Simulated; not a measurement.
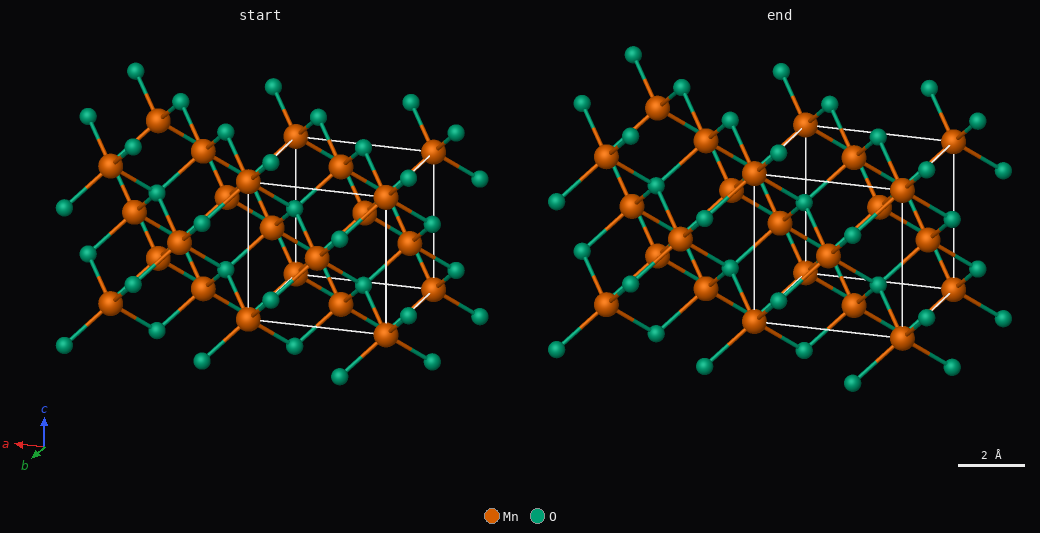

The structure of solid MnO (a generated structure, set up in F-43m) before (left) and after (right) a relaxation, at one scale.

The picture is a ball-and-stick view of the conventional cell (4 times the calculation's cell), repeated 2 × 1 × 1 with one cell outlined, seen from a free direction. Lengths and directions refer to the drawn axes.

Case: cell and atoms relaxed from a first guess.

Computed with DFT, PBE, PAW with the program's default frozen-core files, scalar-relativistic. Set-up: plane-wave cutoff 420 eV; k-point mesh 14 × 14 × 14; occupations fermi dirac; smearing width 0.05 eV; collinear spin; cell and atoms relaxed; force threshold 0.005 eV/Å; at most 80 steps.

> What changed between the two?

Over 7 accepted moves (9 points after the start) the energy falls by 166 meV per atom. All forces vanish by symmetry, so only the cell relaxes. Pressure: 21.25 GPa at the start and 0.00 GPa at the end. The SCF was repeated twice at an unchanged geometry on a basis and grid sized afresh for the cell, which shifted the energy by 23.2 meV per atom at most. The atoms keep their places relative to the cell (all moves are under 0.005 Å). The volume changes by +24.3 %, with a = b = c 4.465 → 4.800 Å (+7.5 %). Among the contacts that change: Mn–O 1.933 → 2.079 Å. The space group stays F-43m (No. 216).

The run behind this (2 atoms in its input) needed 89 s on one thread (processor not recorded). The program was a development build.
